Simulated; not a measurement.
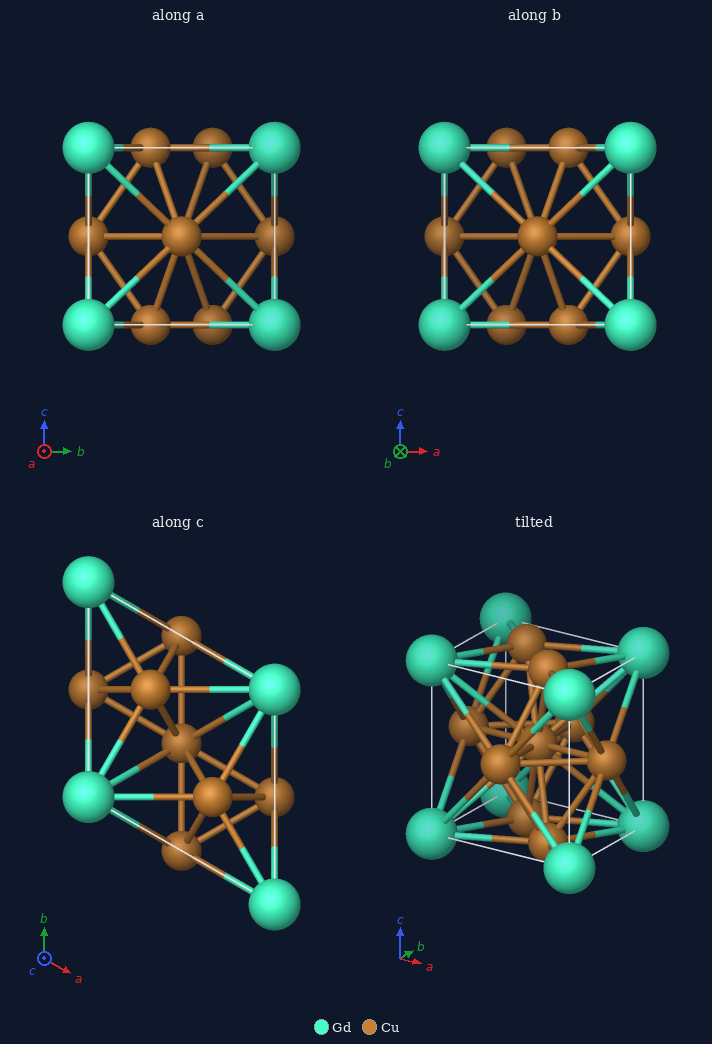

Ball-and-stick representation of a periodic structure, projected along the a axis, along the b axis, along the c axis and slightly off an axis. The frame is the conventional unit cell; atoms at its boundary are shown with their periodic copies.

Lattice parameters: a = 5.124 Å, b = 5.124 Å, c = 4.224 Å, α = 90.00°, β = 90.00°, γ = 120.00°.

Q: Convert the drawing into a table of Wyckoff sites.

A: Space group P6/mmm (No. 191).
```csv
atom,site,x,y,z
Gd,1a,0.0000,0.0000,0.0000
Cu,3g,0.5000,0.0000,0.5000
Cu,2c,0.3333,0.6667,0.0000
```

Where the cell comes from: a generated cell, made by putting these elements into a known structure type (the compound may or may not exist in this form). No relaxation was applied. It was the input of a calculation with the program.

At this level of theory the cell isn't at rest (stretched, at -4 GPa), so its distances can differ from those at equilibrium, the more so the softer the solid.

Time and hardware: the run behind this (6 atoms in its input) took 90 s (wall time) on one thread (processor not recorded). The program was a development build.
